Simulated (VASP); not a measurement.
## Run report: TiSi, geometry relaxation (part 1 of 7)

The run: geometry relaxation of TiSi (4 atoms in the cell). Method and program: Kohn-Sham DFT of a periodic cell, PBE, VASP PAW PBE potentials, recommended, no spin polarisation (VASP 6.6.1).

The structure was made by swapping elements on the sites of another compound; it need not be a known phase.

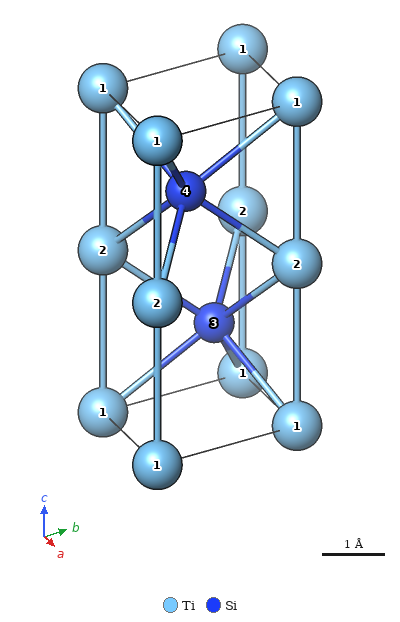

The starting structure (ball-and-stick view of the cell of the calculation, seen slightly off an axis; atoms are numbered from 1 in the order of the input).

**Key numbers**

```json
{"quantity": "outcome", "value": "converged"}
{"quantity": "space group (tolerance 0.01 Å)", "value": "P6₃/mmc (194)"}
{"quantity": "electrons treated", "value": "32"}
{"quantity": "free energy", "value": "−28.0206 eV"}
{"quantity": "Fermi energy", "value": "7.917 eV"}
{"quantity": "gap on the k-point mesh", "value": "none (metallic)"}
{"quantity": "pressure", "value": "−0.45 GPa"}
{"quantity": "final volume", "value": "67.40 Å³"}
{"quantity": "largest force (length of the vector) at the end", "value": "under 0.001 eV/Å"}
{"quantity": "final cell", "value": "a = 3.443 Å, b = 3.443 Å, c = 6.564 Å, α = 90.00°, β = 90.00°, γ = 120.00°"}
{"quantity": "hardware", "value": "1 thread of Intel Xeon (Granite Rapids), 64 GiB of memory available, shared host"}
{"quantity": "wall time", "value": "5.2 min"}
{"quantity": "peak memory", "value": "0.15 GiB"}
```

**Remarks**

The volume changed by more than 5 % on the plane waves of the start, so the result carries a basis error; a second relaxation from the end is advised.

**INCAR**
```
SYSTEM = TiSi
PREC     = Normal         ! precision mode
ENCUT    = 520            ! plane-wave cutoff, eV
EDIFF    = 1E-4           ! SCF threshold, eV
ISMEAR   = 0              ! smearing method
SIGMA    = 0.15           ! smearing width, eV
LREAL    = .False.        ! projectors in reciprocal space
LASPH    = .True.         ! aspherical terms in the spheres
NELM     = 60             ! most SCF steps
ALGO     = Fast           ! electronic algorithm
ISIF     = 3              ! what is computed and relaxed
LWAVE    = .False.        ! write WAVECAR
LCHARG   = .False.        ! write CHGCAR
GGA      = PE             ! functional
IBRION   = 2              ! ionic algorithm
NSW      = 24             ! ionic steps
EDIFFG   = -0.08          ! ionic threshold
```

**KPOINTS**
```
Automatic mesh
0
Gamma
  7 7 4
  0 0 0
```

**POSCAR**
```
TiSi
1.0
    3.2819316400      0.0000000000      0.0000000000
   -1.6409658200      2.8422361800      0.0000000000
    0.0000000000      0.0000000000      5.5185922300
Ti Si
2 2
Direct
    0.0000000000      0.0000000000      0.0000000000
    0.0000000000      0.0000000000      0.5000000000
    0.3333333300      0.6666666700      0.2500000000
    0.6666666700      0.3333333300      0.7500000000
```

Command:
```bash
cat potpaw_PBE.64/Ti_sv/POTCAR potpaw_PBE.64/Si/POTCAR > POTCAR
mpirun -np 1 vasp_std > vasp.out
```

**OSZICAR**
```
N       E                     dE             d eps       ncg     rms          rms(c)
DAV:   1     0.334264834178E+03    0.33426E+03   -0.15940E+04   960   0.183E+03
DAV:   2     0.909396584828E+01   -0.32517E+03   -0.31858E+03   968   0.505E+02
DAV:   3    -0.263603545888E+02   -0.35454E+02   -0.33738E+02  1760   0.140E+02
DAV:   4    -0.281992753176E+02   -0.18389E+01   -0.18275E+01  1180   0.295E+01
DAV:   5    -0.283031677364E+02   -0.10389E+00   -0.10385E+00  1444   0.637E+00    0.225E+01
RMM:   6    -0.246596888666E+02    0.36435E+01   -0.18029E+01  1175   0.364E+01    0.576E+00
RMM:   7    -0.252004867300E+02   -0.54080E+00   -0.65033E+00  1313   0.109E+01    0.441E+00
RMM:   8    -0.251954903037E+02    0.49964E-02   -0.69745E-01  1342   0.592E+00    0.409E+00
RMM:   9    -0.258624351835E+02   -0.66694E+00   -0.77509E+00  1401   0.236E+01    0.668E+00
RMM:  10    -0.251169211408E+02    0.74551E+00   -0.25159E+00  1321   0.148E+01    0.120E+00
RMM:  11    -0.251321208917E+02   -0.15200E-01   -0.34562E-01  1281   0.317E+00    0.401E-01
RMM:  12    -0.251403059291E+02   -0.81850E-02   -0.90577E-02  1507   0.169E+00    0.241E-01
RMM:  13    -0.251437972921E+02   -0.34914E-02   -0.33741E-02  1455   0.954E-01    0.195E-01
RMM:  14    -0.251466138601E+02   -0.28166E-02   -0.19205E-02  1207   0.931E-01    0.237E-01
RMM:  15    -0.251467315553E+02   -0.11770E-03   -0.10273E-02  1151   0.488E-01    0.109E-01
RMM:  16    -0.251470713860E+02   -0.33983E-03   -0.48793E-03  1109   0.273E-01    0.799E-02
RMM:  17    -0.251471907275E+02   -0.11934E-03   -0.13063E-03   959   0.176E-01    0.790E-02
RMM:  18    -0.251471576369E+02    0.33091E-04   -0.17226E-03  1046   0.220E-01    0.449E-02
RMM:  19    -0.251472235601E+02   -0.65923E-04   -0.10985E-03   989   0.150E-01    0.408E-02
RMM:  20    -0.251472502646E+02   -0.26704E-04   -0.36666E-04   739   0.112E-01
   1 F= -.25147250E+02 E0= -.25135894E+02  d E =-.251473E+02
       N       E                     dE             d eps       ncg     rms          rms(c)
DAV:   1    -0.265975483372E+03   -0.24083E+03   -0.46697E+03  1376   0.918E+02    0.176E+02
RMM:   2     0.171926051003E+03    0.43790E+03   -0.65934E+02  1403   0.332E+02    0.646E+01
RMM:   3     0.190987310708E+03    0.19061E+02   -0.57271E+02  1386   0.261E+02    0.237E+01
RMM:   4     0.187340215598E+03   -0.36471E+01   -0.97781E+01  1418   0.101E+02    0.199E+01
RMM:   5     0.175443085417E+03   -0.11897E+02   -0.13966E+02  1394   0.956E+01    0.150E+01
RMM:   6     0.165378673276E+03   -0.10064E+02   -0.85944E+01  1409   0.762E+01    0.125E+01
RMM:   7     0.155545359255E+03   -0.98333E+01   -0.89703E+01  1470   0.585E+01    0.599E+00
RMM:   8     0.150208385315E+03   -0.53370E+01   -0.59556E+01  1428   0.497E+01    0.744E+00
RMM:   9     0.143210118703E+03   -0.69983E+01   -0.62480E+01  1419   0.568E+01    0.166E+01
RMM:  10     0.144039589984E+03    0.82947E+00   -0.32441E+01  1340   0.561E+01    0.772E+00
RMM:  11     0.140383490263E+03   -0.36561E+01   -0.33077E+01  1349   0.435E+01    0.150E+01
RMM:  12     0.138027667891E+03   -0.23558E+01   -0.27799E+01  1504   0.375E+01    0.121E+01
RMM:  13     0.137601059818E+03   -0.42661E+00   -0.13585E+01  1403   0.376E+01    0.146E+01
RMM:  14     0.136223134106E+03   -0.13779E+01   -0.18281E+01  1466   0.344E+01    0.128E+01
RMM:  15     0.135471287545E+03   -0.75185E+00   -0.12134E+01  1515   0.337E+01    0.153E+01
RMM:  16     0.134739903355E+03   -0.73138E+00   -0.13078E+01  1448   0.326E+01    0.135E+01
RMM:  17     0.134598890059E+03   -0.14101E+00   -0.85429E+00  1495   0.317E+01    0.144E+01
RMM:  18     0.133490442702E+03   -0.11084E+01   -0.12989E+01  1532   0.304E+01    0.141E+01
RMM:  19     0.132189502782E+03   -0.13009E+01   -0.13902E+01  1426   0.299E+01    0.162E+01
RMM:  20     0.131394678219E+03   -0.79482E+00   -0.10495E+01  1492   0.289E+01    0.164E+01
RMM:  21     0.130641647708E+03   -0.75303E+00   -0.96888E+00  1452   0.281E+01    0.174E+01
RMM:  22     0.129891472714E+03   -0.75017E+00   -0.10552E+01  1452   0.277E+01    0.178E+01
RMM:  23     0.129673246203E+03   -0.21823E+00   -0.89596E+00  1462   0.276E+01    0.175E+01
RMM:  24     0.128822690986E+03   -0.85056E+00   -0.11412E+01  1455   0.271E+01    0.180E+01
RMM:  25     0.128162594554E+03   -0.66010E+00   -0.12479E+01  1519   0.270E+01    0.176E+01
RMM:  26     0.127224293957E+03   -0.93830E+00   -0.12715E+01  1495   0.261E+01    0.177E+01
RMM:  27     0.126259330345E+03   -0.96496E+00   -0.11703E+01  1479   0.250E+01    0.180E+01
RMM:  28     0.125290539475E+03   -0.96879E+00   -0.10038E+01  1353   0.248E+01    0.188E+01
RMM:  29     0.124551218855E+03   -0.73932E+00   -0.87441E+00  1350   0.238E+01    0.190E+01
RMM:  30     0.124179739973E+03   -0.37148E+00   -0.60783E+00  1416   0.237E+01    0.195E+01
RMM:  31     0.123605983270E+03   -0.57376E+00   -0.76466E+00  1370   0.233E+01    0.199E+01
RMM:  32     0.123226205787E+03   -0.37978E+00   -0.52121E+00  1284   0.230E+01    0.202E+01
RMM:  33     0.122630757944E+03   -0.59545E+00   -0.75824E+00  1434   0.237E+01    0.216E+01
RMM:  34     0.122082734094E+03   -0.54802E+00   -0.74867E+00  1367   0.226E+01    0.219E+01
RMM:  35     0.121709793233E+03   -0.37294E+00   -0.79651E+00  1493   0.224E+01    0.222E+01
RMM:  36     0.121093120577E+03   -0.61667E+00   -0.77133E+00  1391   0.219E+01    0.225E+01
RMM:  37     0.120557760626E+03   -0.53536E+00   -0.64128E+00  1234   0.215E+01    0.227E+01
RMM:  38     0.120167623157E+03   -0.39014E+00   -0.56103E+00  1278   0.213E+01    0.232E+01
RMM:  39     0.119979028134E+03   -0.18860E+00   -0.42190E+00  1331   0.210E+01    0.237E+01
RMM:  40     0.119769331891E+03   -0.20970E+00   -0.30832E+00  1446   0.211E+01    0.250E+01
RMM:  41     0.119626698138E+03   -0.14263E+00   -0.30157E+00  1149   0.205E+01    0.252E+01
RMM:  42     0.119478267145E+03   -0.14843E+00   -0.31125E+00  1120   0.203E+01    0.257E+01
RMM:  43     0.119347717960E+03   -0.13055E+00   -0.35021E+00  1314   0.202E+01    0.254E+01
RMM:  44     0.118951068335E+03   -0.39665E+00   -0.56129E+00  1282   0.200E+01    0.257E+01
RMM:  45     0.118295974858E+03   -0.65509E+00   -0.83231E+00  1357   0.198E+01    0.256E+01
RMM:  46     0.117544048973E+03   -0.75193E+00   -0.85929E+00  1122   0.193E+01    0.260E+01
RMM:  47     0.117958719439E+03    0.41467E+00   -0.30693E+00  1692   0.198E+01    0.250E+01
RMM:  48     0.117966307729E+03    0.75883E-02   -0.18375E+00  1501   0.188E+01    0.254E+01
RMM:  49     0.118077921044E+03    0.11161E+00   -0.36995E-01  1523   0.187E+01    0.250E+01
RMM:  50     0.118001505639E+03   -0.76415E-01   -0.85053E-01  1453   0.185E+01    0.258E+01
RMM:  51     0.117931097925E+03   -0.70408E-01   -0.14358E+00  1358   0.182E+01    0.259E+01
RMM:  52     0.118341614894E+03    0.41052E+00   -0.57106E-01  1617   0.182E+01    0.264E+01
RMM:  53     0.118194897530E+03   -0.14672E+00   -0.19005E+00  1360   0.180E+01    0.267E+01
RMM:  54     0.118063485634E+03   -0.13141E+00   -0.10724E+00  1481   0.179E+01    0.274E+01
RMM:  55     0.118226974642E+03    0.16349E+00    0.11568E-01  1175   0.176E+01    0.273E+01
RMM:  56     0.118346214451E+03    0.11924E+00    0.44897E-01  1222   0.174E+01    0.277E+01
RMM:  57     0.119353374326E+03    0.10072E+01    0.13069E+00  1710   0.193E+01    0.293E+01
RMM:  58     0.119512311279E+03    0.15894E+00    0.67488E-01  1563   0.174E+01    0.300E+01
RMM:  59     0.119656198793E+03    0.14389E+00    0.55202E-01  1337   0.172E+01    0.300E+01
RMM:  60     0.119793583916E+03    0.13739E+00   -0.16759E-01  1535   0.174E+01
   2 F= 0.11979358E+03 E0= 0.11979724E+03  d E =0.144941E+03
       N       E                     dE             d eps       ncg     rms          rms(c)
DAV:   1    -0.274487472090E+03   -0.39414E+03   -0.11704E+04  1100   0.698E+02    0.890E+01
RMM:   2     0.512117769877E+02    0.32570E+03   -0.18951E+02  1289   0.174E+02    0.363E+01
RMM:   3     0.117907512467E+03    0.66696E+02   -0.19792E+02  1386   0.155E+02    0.292E+01
RMM:   4     0.114344823818E+03   -0.35627E+01   -0.16085E+01  1471   0.689E+01    0.319E+01
RMM:   5     0.112416859404E+03   -0.19280E+01    0.37075E+00  1511   0.391E+01    0.348E+01
RMM:   6     0.112164053466E+03   -0.25281E+00    0.22267E+01  1429   0.515E+01    0.503E+01
RMM:   7     0.110340365644E+03   -0.18237E+01   -0.43113E+01  1401   0.474E+01    0.253E+01
RMM:   8     0.286149722819E+01   -0.10748E+03   -0.50559E+02  1683   0.156E+02    0.804E+01
RMM:   9    -0.532617149585E+02   -0.56123E+02   -0.17817E+01  1152   0.202E+01    0.113E+02
RMM:  10    -0.515438352989E+02    0.17179E+01   -0.37790E+00  1372   0.775E+00    0.112E+02
RMM:  11    -0.330007441894E+02    0.18543E+02   -0.32145E+00  1253   0.110E+01    0.105E+02
RMM:  12    -0.374173602530E+02   -0.44166E+01   -0.61709E-01  1260   0.843E+00    0.118E+02
RMM:  13    -0.356169754060E+02    0.18004E+01   -0.16168E+00  1255   0.682E+00    0.121E+02
RMM:  14     0.896852245876E+01    0.44585E+02   -0.22083E+01  1446   0.254E+01    0.102E+02
RMM:  15     0.364233882936E+02    0.27455E+02   -0.18663E+01  1518   0.278E+01    0.765E+01
RMM:  16     0.324529628517E+02   -0.39704E+01   -0.54879E-01  1429   0.870E+00    0.785E+01
RMM:  17     0.344457715176E+02    0.19928E+01   -0.51302E+00  1416   0.101E+01    0.726E+01
RMM:  18     0.297544449946E+02   -0.46913E+01   -0.57763E-01  1421   0.711E+00    0.741E+01
RMM:  19     0.339622167568E+02    0.42078E+01   -0.31494E+00  1416   0.769E+00    0.724E+01
RMM:  20     0.378725280954E+02    0.39103E+01   -0.43486E-01  1416   0.822E+00    0.698E+01
RMM:  21     0.471881292873E+02    0.93156E+01   -0.77412E+00  1508   0.136E+01    0.593E+01
RMM:  22     0.637309924653E+02    0.16543E+02   -0.24655E+01  1648   0.315E+01    0.378E+01
RMM:  23     0.650722537395E+02    0.13413E+01    0.30235E+00  1336   0.150E+01    0.366E+01
RMM:  24     0.625803598835E+02   -0.24919E+01   -0.34234E-02  1348   0.138E+01    0.362E+01
RMM:  25     0.711267943220E+02    0.85464E+01    0.14361E+01  1557   0.234E+01    0.223E+01
RMM:  26     0.723534259384E+02    0.12266E+01    0.23981E-01  1515   0.223E+01    0.991E+00
RMM:  27     0.726473055682E+02    0.29388E+00    0.70045E+00  1409   0.168E+01    0.889E+00
RMM:  28     0.725215861839E+02   -0.12572E+00    0.54952E-01  1382   0.162E+01    0.724E+00
RMM:  29     0.729514272605E+02    0.42984E+00    0.22898E+00  1386   0.150E+01    0.696E+00
RMM:  30     0.717153357698E+02   -0.12361E+01   -0.65744E+00  1365   0.146E+01    0.613E+00
RMM:  31     0.695179500502E+02   -0.21974E+01   -0.12527E+01  1548   0.173E+01    0.531E+00
RMM:  32     0.693430182408E+02   -0.17493E+00   -0.27274E+00  1309   0.136E+01    0.487E+00
RMM:  33     0.687519141462E+02   -0.59110E+00   -0.58235E+00  1317   0.132E+01    0.550E+00
RMM:  34     0.681293493500E+02   -0.62256E+00   -0.50624E+00  1302   0.128E+01    0.492E+00
RMM:  35     0.677478963037E+02   -0.38145E+00   -0.40827E+00  1164   0.120E+01    0.518E+00
RMM:  36     0.676574886838E+02   -0.90408E-01   -0.19288E+00  1310   0.116E+01    0.492E+00
RMM:  37     0.667799297436E+02   -0.87756E+00   -0.62213E+00  1333   0.120E+01    0.525E+00
RMM:  38     0.660160746251E+02   -0.76386E+00   -0.45390E+00  1387   0.121E+01    0.565E+00
RMM:  39     0.644460893144E+02   -0.15700E+01   -0.99329E+00  1440   0.125E+01    0.702E+00
RMM:  40     0.645081996353E+02    0.62110E-01   -0.88131E-01  1268   0.111E+01    0.719E+00
RMM:  41     0.641466099965E+02   -0.36159E+00   -0.37702E+00  1123   0.105E+01    0.778E+00
RMM:  42     0.637899641569E+02   -0.35665E+00   -0.28281E+00  1080   0.103E+01    0.823E+00
RMM:  43     0.640414169317E+02    0.25145E+00   -0.80038E-01  1277   0.993E+00    0.849E+00
RMM:  44     0.635687000083E+02   -0.47272E+00   -0.29844E+00  1246   0.975E+00    0.894E+00
RMM:  45     0.634992691355E+02   -0.69431E-01   -0.17768E+00  1187   0.917E+00    0.930E+00
RMM:  46     0.632555399246E+02   -0.24373E+00   -0.19745E+00  1154   0.908E+00    0.974E+00
RMM:  47     0.629131189791E+02   -0.34242E+00   -0.26364E+00  1148   0.881E+00    0.103E+01
RMM:  48     0.628475127050E+02   -0.65606E-01   -0.13121E+00  1050   0.855E+00    0.106E+01
RMM:  49     0.627226166756E+02   -0.12490E+00   -0.19180E+00  1046   0.823E+00    0.109E+01
RMM:  50     0.626607133990E+02   -0.61903E-01   -0.11578E+00  1050   0.805E+00    0.112E+01
RMM:  51     0.625806356132E+02   -0.80078E-01   -0.16157E+00  1145   0.780E+00    0.115E+01
RMM:  52     0.598438060904E+02   -0.27368E+01   -0.10287E+01  1638   0.104E+01    0.135E+01
RMM:  53     0.589696038496E+02   -0.87420E+00   -0.32778E+00  1355   0.878E+00    0.144E+01
RMM:  54     0.587058461428E+02   -0.26376E+00   -0.22140E+00  1043   0.830E+00    0.148E+01
RMM:  55     0.588512792701E+02    0.14543E+00   -0.14016E-01  1185   0.797E+00    0.150E+01
RMM:  56     0.585475602347E+02   -0.30372E+00   -0.19196E+00  1092   0.788E+00    0.155E+01
RMM:  57     0.597329462438E+02    0.11854E+01    0.28420E+00  1476   0.782E+00    0.154E+01
RMM:  58     0.596659464288E+02   -0.67000E-01   -0.12239E+00  1239   0.727E+00    0.160E+01
RMM:  59     0.595159976601E+02   -0.14995E+00   -0.67234E-01  1041   0.695E+00    0.163E+01
RMM:  60     0.594377847577E+02   -0.78213E-01   -0.10685E+00  1040   0.677E+00
   3 F= 0.59437785E+02 E0= 0.59457257E+02  d E =0.845850E+02
       N       E                     dE             d eps       ncg     rms          rms(c)
DAV:   1    -0.435365107244E+03   -0.49488E+03   -0.68584E+03  1384   0.606E+02    0.177E+02
RMM:   2     0.672856054754E+02    0.50265E+03   -0.96117E+02  1588   0.375E+02    0.514E+01
RMM:   3     0.153766372270E+03    0.86481E+02   -0.30735E+02  1478   0.184E+02    0.357E+01
RMM:   4     0.149929691193E+03   -0.38367E+01   -0.12339E+02  1481   0.115E+02    0.433E+01
RMM:   5     0.167224270740E+03    0.17295E+02    0.32166E+00  1444   0.992E+01    0.104E+02
RMM:   6     0.158758159275E+03   -0.84661E+01   -0.33980E+01  1429   0.841E+01    0.187E+02
RMM:   7     0.165040760449E+03    0.62826E+01   -0.26668E+00  1441   0.830E+01    0.554E+01
RMM:   8     0.164222705138E+03   -0.81806E+00   -0.11534E+01  1478   0.583E+01    0.407E+01
RMM:   9     0.163681568269E+03   -0.54114E+00   -0.78554E+00  1571   0.525E+01    0.275E+01
RMM:  10     0.163327551526E+03   -0.35402E+00   -0.83249E+00  1468   0.493E+01    0.936E+00
RMM:  11     0.162823639711E+03   -0.50391E+00   -0.70572E+00  1521   0.469E+01    0.585E-01
RMM:  12     0.162502061875E+03   -0.32158E+00   -0.46858E+00  1522   0.421E+01    0.972E-01
RMM:  13     0.162038457844E+03   -0.46360E+00   -0.65681E+00  1550   0.408E+01    0.171E+00
RMM:  14     0.161812186456E+03   -0.22627E+00   -0.43019E+00  1537   0.384E+01    0.128E+00
RMM:  15     0.161553599253E+03   -0.25859E+00   -0.47314E+00  1563   0.374E+01    0.217E+00
RMM:  16     0.161348240522E+03   -0.20536E+00   -0.40303E+00  1489   0.355E+01    0.258E+00
RMM:  17     0.161150754080E+03   -0.19749E+00   -0.39235E+00  1462   0.348E+01    0.308E+00
RMM:  18     0.161023530589E+03   -0.12722E+00   -0.32196E+00  1445   0.334E+01    0.341E+00
RMM:  19     0.160936667162E+03   -0.86863E-01   -0.28350E+00  1450   0.329E+01    0.372E+00
RMM:  20     0.160938800696E+03    0.21335E-02   -0.20622E+00  1472   0.317E+01    0.386E+00
RMM:  21     0.160940573306E+03    0.17726E-02   -0.19645E+00  1465   0.313E+01    0.412E+00
RMM:  22     0.160860946726E+03   -0.79627E-01   -0.15829E+00  1460   0.303E+01    0.436E+00
RMM:  23     0.160747502515E+03   -0.11344E+00   -0.30619E+00  1461   0.300E+01    0.472E+00
RMM:  24     0.160750342139E+03    0.28396E-02   -0.20214E+00  1464   0.292E+01    0.492E+00
RMM:  25     0.160801956937E+03    0.51615E-01   -0.14536E+00  1462   0.288E+01    0.508E+00
RMM:  26     0.160865769744E+03    0.63813E-01   -0.13649E+00  1465   0.282E+01    0.525E+00
RMM:  27     0.160947215240E+03    0.81445E-01   -0.11931E+00  1464   0.280E+01    0.542E+00
RMM:  28     0.161044837972E+03    0.97623E-01   -0.10546E+00  1463   0.275E+01    0.558E+00
RMM:  29     0.161171591550E+03    0.12675E+00   -0.80329E-01  1468   0.274E+01    0.575E+00
RMM:  30     0.161353294448E+03    0.18170E+00   -0.30088E-01  1476   0.270E+01    0.593E+00
RMM:  31     0.161513812744E+03    0.16052E+00   -0.57345E-01  1474   0.268E+01    0.610E+00
RMM:  32     0.161560162220E+03    0.46349E-01   -0.11104E+00  1471   0.265E+01    0.654E+00
RMM:  33     0.161665390236E+03    0.10523E+00   -0.11137E+00  1471   0.263E+01    0.668E+00
RMM:  34     0.161829302754E+03    0.16391E+00   -0.62055E-01  1472   0.261E+01    0.686E+00
RMM:  35     0.161952429189E+03    0.12313E+00   -0.11006E+00  1473   0.261E+01    0.700E+00
RMM:  36     0.162046013427E+03    0.93584E-01   -0.14487E+00  1472   0.260E+01    0.713E+00
RMM:  37     0.162152522152E+03    0.10651E+00   -0.13771E+00  1469   0.258E+01    0.726E+00
RMM:  38     0.162247033246E+03    0.94511E-01   -0.15567E+00  1472   0.257E+01    0.737E+00
RMM:  39     0.162332059740E+03    0.85026E-01   -0.17149E+00  1471   0.256E+01    0.749E+00
RMM:  40     0.162401244741E+03    0.69185E-01   -0.19150E+00  1476   0.256E+01    0.760E+00
RMM:  41     0.162479722809E+03    0.78478E-01   -0.18578E+00  1476   0.256E+01    0.771E+00
RMM:  42     0.162542370708E+03    0.62648E-01   -0.20796E+00  1478   0.255E+01    0.781E+00
RMM:  43     0.162631796893E+03    0.89426E-01   -0.18345E+00  1477   0.255E+01    0.793E+00
RMM:  44     0.162740891467E+03    0.10909E+00   -0.17053E+00  1481   0.254E+01    0.805E+00
RMM:  45     0.162792403195E+03    0.51512E-01   -0.23091E+00  1479   0.254E+01    0.816E+00
RMM:  46     0.162815921569E+03    0.23518E-01   -0.25866E+00  1482   0.255E+01    0.825E+00
```
